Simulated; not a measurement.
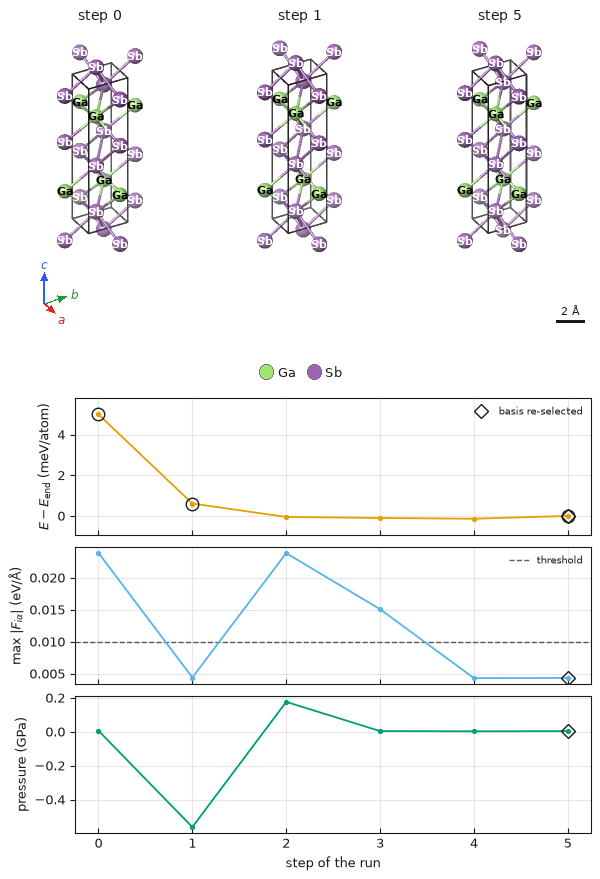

Frames of a relaxation of crystalline GaSb2 (built on the 2H molybdenite_194 type), marked on the history of the run. A ball-and-stick model of the cell of the calculation, seen slightly off an axis.

Case: the structure that the rattled 2H molybdenite type (P6_3/mmc, No. 194) fell into.

Computed with an electronic-structure code, DFT PBE, scalar-relativistic, plane waves, PAW. Set-up: plane-wave cutoff 420 eV; k-point mesh 12 × 12 × 4; occupations gaussian; smearing width 0.1 eV; no spin polarisation; cell and atoms relaxed; force threshold 0.01 eV/Å; at most 80 steps.

> Describe the path.

After 4 accepted moves (5 points after the start) the energy has fallen by 5.0 meV per atom. The largest force component goes from 0.024 to 0.0043 eV/Å. The pressure goes from 0.01 to 0.00 GPa. The SCF was repeated once at an unchanged geometry on a basis and grid sized afresh for the cell, which shifted the energy by 0.1 meV per atom at most. The largest moves relative to the cell, 0.020 Å, are those of Sb atoms. Ga stays in place. The volume changes by −2.1 %, with a = b 4.159 → 4.070 Å (−2.1 %), c 10.997 → 11.235 Å (+2.2 %). Near-neighbour distances that change, for instance: Ga–Sb 2.976 → 2.946 Å, Sb–Sb 3.114 → 3.128 Å. Bond angles that change, for instance: Ga–Sb–Sb 75.8° → 78.4°, Sb–Sb–Sb 83.8° → 81.2°. The space group stays P6_3/mmc (No. 194). Energy changes below include the shifts from bases selected anew. From step 0 to 1: volume −0.7 %, energy −4.4 meV per atom. From step 1 to 5: volume −1.4 %, energy −0.6 meV per atom.

| step | E − E(0), meV/atom | largest force component, eV/Å | pressure, GPa | volume, Å³/atom | note |
| --- | --- | --- | --- | --- | --- |
| 0 | 0.00 | 0.0239 | 0.01 | 27.451 |  |
| 1 | -4.39 | 0.0044 | -0.56 | 27.258 |  |
| 2 | -5.05 | 0.0238 | 0.18 | 26.784 |  |
| 3 | -5.10 | 0.0151 | 0.00 | 26.899 |  |
| 4 | -5.14 | 0.0043 | 0.00 | 26.867 |  |
| 5 | -5.00 | 0.0043 | 0.00 | 26.867 | same geometry, new basis |

Cost: the PBE cell relaxation behind this (6 atoms in its input) needed 2.6 min of wall time on one thread of Intel Xeon Platinum 8375C (Ice Lake), with a peak memory of 0.7 GiB. Launch command: `dft run input.yaml --threads 1 --pin off --max-ram 2560MiB --backend cpu --events-out ev --progress --plain --runs-dir out`. The host was shared with other jobs. The program was a development build.
